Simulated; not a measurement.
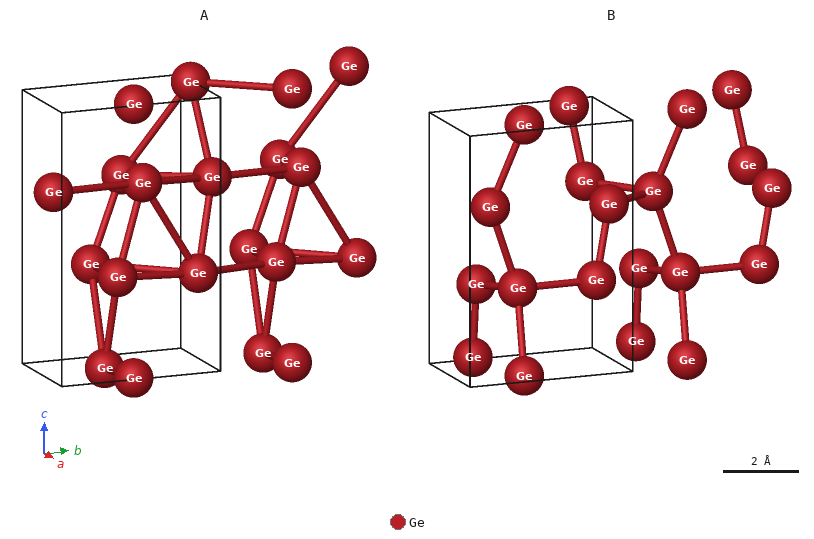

Two geometries of a crystal of Ge (a generated structure, set up in P3_112) (coarse preliminary run), drawn at one scale. One is the start of a relaxation, the other its converged end. A ball-and-stick model of the cell of the calculation, repeated 1 × 2 × 1 with one cell outlined, seen slightly off an axis.

Theory: DFT PBE, scalar-relativistic, plane waves, PAW. Settings: plane-wave cutoff 420 eV; k-point mesh 3 × 3 × 4; occupations gaussian; smearing width 0.1 eV; no spin polarisation; cell and atoms relaxed; force threshold 0.04 eV/Å; at most 70 steps.

**Which geometry has the lower energy?**

Structure A is the relaxed one. Over 14 accepted moves (16 points after the start) the energy falls by 802 meV per atom. Largest force component: 5.3 eV/Å at the start, 0.007 eV/Å at the end. The pressure goes from 22.82 to 0.09 GPa. The line search rejected the trial step at point 13 of the run, counted from 0. At 1 point the geometry stayed and the basis and grid were re-selected for the new cell (energy shift of 0.5 meV per atom at most each time). The largest moves relative to the cell, 1.49 Å, are those of Ge atoms. The volume changes by +3.4 %, with a = b 5.788 → 5.636 Å (−2.6 %), c 6.789 → 7.404 Å (+9.1 %). Near-neighbour distances that change, for instance: Ge–Ge 4.607 → 2.579 Å, Ge–Ge 2.076 → 3.261 Å, Ge–Ge 2.460 → 3.360 Å, Ge–Ge 3.472 → 2.633 Å. New near contacts form: Ge–Ge (4.61 → 2.58 Å). Among the angles between lasting bonds that change: Ge–Ge–Ge 96.3° → 69.7°, Ge–Ge–Ge 137.2° → 124.7°. The space group stays P3_112 (No. 151).

The PBE cell relaxation behind this (9 atoms in its input) took 2 min of wall time on one thread of Intel Xeon 6975P-C (Granite Rapids), with a peak memory of 0.58 GiB. The command was `dft run input.yaml --threads 1 --pin off --max-ram 2560MiB --backend cpu --events-out ev --progress --plain --runs-dir out`. The host was shared with other jobs. The program was a development build.
